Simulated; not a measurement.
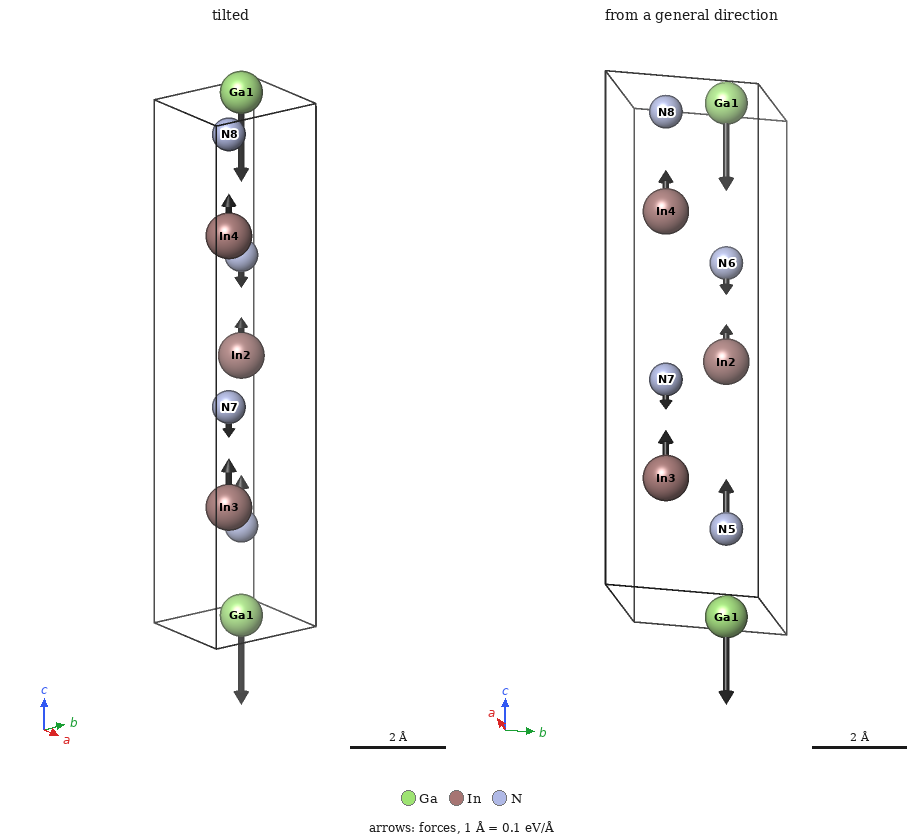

Figure: spheres-only view slightly off an axis and from a general direction. The box is the simulation cell; atoms on or close to its faces, edges and corners are drawn wherever they repeat. The arrows are the computed forces on the atoms.

System: In3GaN4. Setup: DFT, PBE with spin-orbit coupling, plane waves, PAW; an energy cutoff of 420 eV, k-point mesh 12×12×2, Fermi-Dirac smearing of 0.02 eV, no moments seeded, so the run stays non-magnetic, spinor wavefunctions.

> Would an optimiser stop at this geometry?

No. The atoms still feel forces of up to about 0.15 eV/Å, above a usual threshold of 0.01 to 0.03 eV/Å.

> Which atom has the biggest force on it?

Ga1, about 0.15 eV/Å.

Starting structure: a structure type filled with these elements by a generator (whether the compound takes this form wasn't checked). Earlier steps of the study, as a rule a relaxation of our own, may have changed the cell and positions, so they can lie some per cent off the listed ones. It was the input of a calculation with the program.

Time and hardware: the run behind this (8 atoms in its input) took 39 s of wall time on 4 threads of Intel Xeon Platinum 8175M (Skylake/Cascade Lake), with a peak memory of 1.6 GiB. The host was shared, so the time is rough. The program was a development build.
